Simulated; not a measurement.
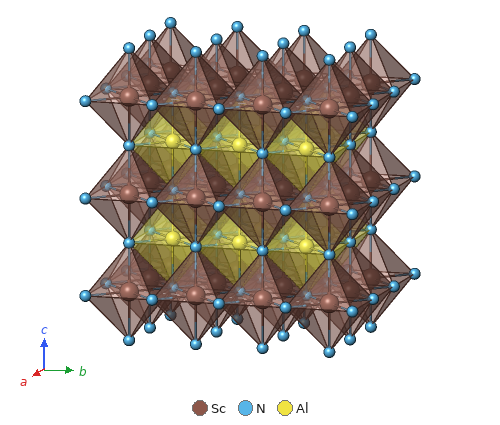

Polyhedra are drawn about Al and Sc (bonds: Al–N below 2.4 Å and N–Sc below 2.4 Å); other atoms are plain spheres.

ScAlN₂ (space group P4/mmm, No. 123): the input geometry of an electronic-structure calculation (not necessarily at equilibrium); the starting structure was generated, so it need not be a known form of this composition.

Q: What figure surrounds each Al or Sc atom, and what does it share with the other drawn polyhedra?

A: Al: AlN6 octahedron, sharing edges with twelve neighbours and corners with six neighbours; Sc: ScN6 octahedron, sharing corners with six neighbours and edges with twelve neighbours.

Q: How do these polyhedra hang together as a whole?

A: They form a three-dimensional framework of corner- and edge-sharing octahedra.

Q: How far apart are the centres of linked polyhedra?

A: Centre to centre across a shared corner: 4.31 to 4.32 Å; across a shared edge: 3.04 Å.

Timing: the HSE06 single point behind this (4 atoms in its input) needed 8.9 s of wall time on 4 threads of Intel Xeon Platinum 8259CL (Skylake/Cascade Lake), with a peak memory of 0.87 GiB. The host was shared with other jobs. The program was a development build.
